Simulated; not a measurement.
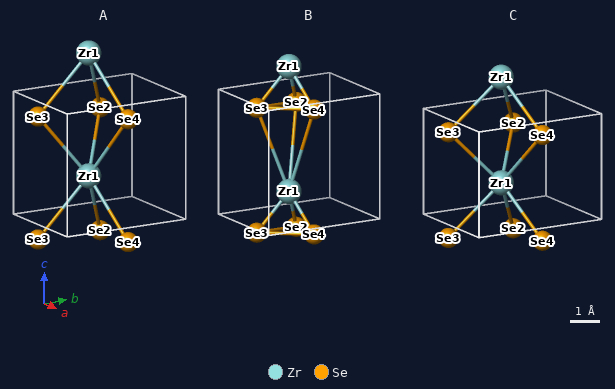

3 geometries from one relaxation of solid ZrSe3 (a generated structure, set up in P3m1) (coarse preliminary run), in shuffled order. The picture is a ball-and-stick view of the cell of the calculation, seen slightly off an axis.

Method: DFT PBE, scalar-relativistic, plane waves, PAW. Settings: plane-wave cutoff 420 eV; k-point mesh 6 × 6 × 4; occupations gaussian; smearing width 0.1 eV; no spin polarisation; cell and atoms relaxed; force threshold 0.04 eV/Å; at most 70 steps.

Q: Order the frames from highest to lowest energy.

A: B, A, C. They are steps 0, 4, 9, at +7783 meV per atom, +226 meV per atom relative to the last. The energy falls by 7783 meV per atom in 8 accepted moves (9 points after the start). Largest force component: 65 eV/Å at the start, 0.033 eV/Å at the end. Pressure: 91.72 GPa at the start and −0.09 GPa at the end. The SCF was repeated once at an unchanged geometry on a basis and grid sized afresh for the cell, which shifted the energy by 0.4 meV per atom at most. The largest moves relative to the cell, 0.66 Å, are those of Se2, Se3 and Se4. Se2 goes along [−1 1 −1]. By element the largest moves are Se 0.66 Å, Zr 0.50 Å. The volume changes by +3.0 %, with a = b 5.751 → 6.345 Å (+10.3 %), c 4.389 → 3.714 Å (−15.4 %). Some distances before and after: Se2–Se3 2.043 → 3.354 Å, Zr1–Se2 1.833 → 2.682 Å, Se2–Se3 (another image) 3.708 → 2.991 Å, Zr1–Se2 (another image) 3.210 → 2.684 Å. Bonds break: Se2–Se3 (2.04 → 3.35 Å), Se2–Se4 (2.04 → 3.35 Å), Se3–Se4 (2.04 → 3.35 Å). Among the angles between lasting bonds that change: Se2–Zr1–Se2 118.4° → 87.6°, Zr1–Se4–Zr1 118.4° → 87.6°, Se2–Zr1–Se3 67.7° → 77.4°. The space group (tolerance 0.01 Å) goes from P3m1 (No. 156) to P-6m2 (No. 187). The run took 100 s on 1 thread of AMD EPYC 7R43 64-Core Processor (Zen 3), with other jobs on the host, peak memory 0.46 GiB.
